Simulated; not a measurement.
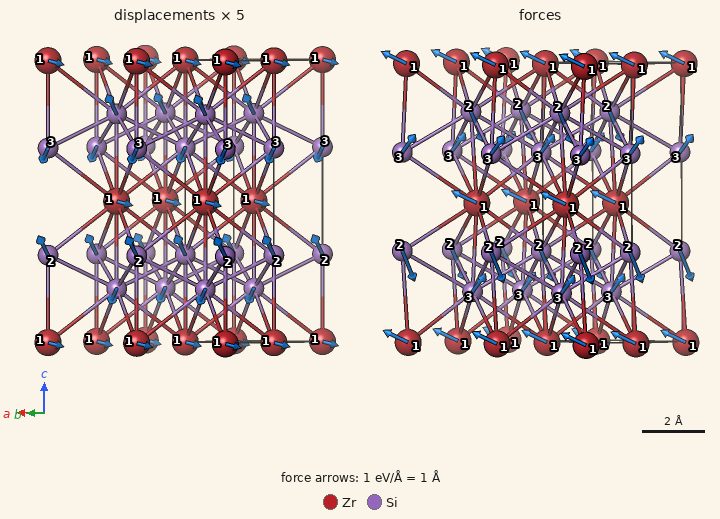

Left: solid ZrSi₂ (built on the MoSi2 type), with blue arrows for the displacements applied to it (without the part that the change of the cell carries along). Right: the displaced structure with the computed forces. Besides, the cell is strained by +1.5 % roughly along [1 2 0], −1.8 % along [2 −1 −1], none along the third axis (volume −0.3 %). A ball-and-stick model of the conventional cell (2 times the calculation's cell), repeated 2 × 2 × 1 with one cell outlined, seen from a free direction. Lengths and directions refer to the drawn axes.

The calculation used DFT PBE, scalar-relativistic, plane waves, PAW. Set-up: plane-wave cutoff 420 eV; k-point mesh 14 × 14 × 14; occupations gaussian; smearing width 0.05 eV; no spin polarisation.

Describe the distortion and the response.

Atoms are displaced by up to 0.21 Å (root mean square over those that move 0.17 Å) relative to the cell: Si2 0.21 Å along [0 3 1], Zr1 0.11 Å roughly along [−2 −1 0]. No relaxation follows. It costs 93.9 meV per atom. The pressure goes from 0.0 to 3.9 GPa. The principal stresses (compression positive) are 8.2 GPa along [3 −2 −1], 2.5 GPa roughly along [3 2 1], 0.9 GPa along [0 3 −1]. The largest force is 1.3 eV/Å, on Si2, along [0 −2 −1]. The forces point straight back along the displacements (cosine −0.97). Some distances before and after: Si–Si 2.572 → 2.455 to 2.891 Å, Si–Zr 2.905 → 2.668 to 3.014 Å, Si–Zr 2.843 → 2.893 to 2.983 Å. The space group (tolerance 0.01 Å) goes from I4/mmm (No. 139) to P1 (No. 1).

Wall-clock times with 3 atoms in the input: PBE single point, 48 s; PBE cell relaxation, 61 s. They ran on 2 threads of Arm Neoverse V1. Launch command: `dft run input.yaml --threads 2 --pin off --max-ram 2662MiB --backend cpu --events-out ev --progress --plain --runs-dir out`. Each time covers all that its run computed. The hosts were shared, so the times are rough. The program was a development build.
